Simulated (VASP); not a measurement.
```yaml
crystal:
  lattice:
    - [-3.23300, 0.02300, -3.13700]
    - [-0.00290, -3.22050, 3.16290]
    - [-0.10190, 3.27350, 3.21590]
  atoms:
    - { symbol: Pb, position: [0.01800, 0.99290, 0.99830] }
    - { symbol: Te, position: [0.99930, 0.44540, 0.49910] }
```

Space group P1; started from the rocksalt prototype, which need not be the ambient phase; changed on purpose from its base cell (strained and displaced).

The calculation used DFT, PBEsol, plane waves, PAW (VASP).

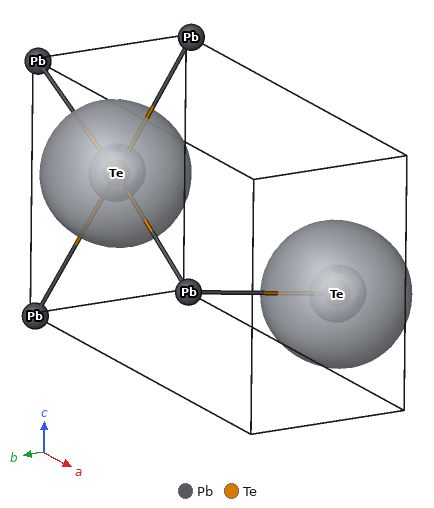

TePb. Isosurface of the electron localisation function at 0.75 (grey), seen at an oblique angle. Only the valence region is drawn (cores and ρ < 0.01 e/Å³ removed). Sticks mark near contacts.

In a PAW calculation such maps are meaningful between the atoms, not at the nuclei.

Question: Describe the localisation domains.

Answer: The ELF exceeds this value in one region wrapped around Te (its valence shell), counted in one cell of 2 atoms. Any copies at cell faces, edges or corners count once. Along the contacts the grid gives the following. Te–Pb (3.10 Å): the ELF is about 0.45 at the midpoint and 0.30 at its lowest between the atoms. Te–Pb (3.23 Å): the ELF is about 0.40 at the midpoint and 0.25 at its lowest between the atoms.

Cost: the PBEsol single point behind this (2 atoms in its input) took 1.7 min of wall time on one MPI rank of Intel Xeon Platinum 8488C. Command: `mpirun -np 1 vasp_std`. The host was shared with other jobs.
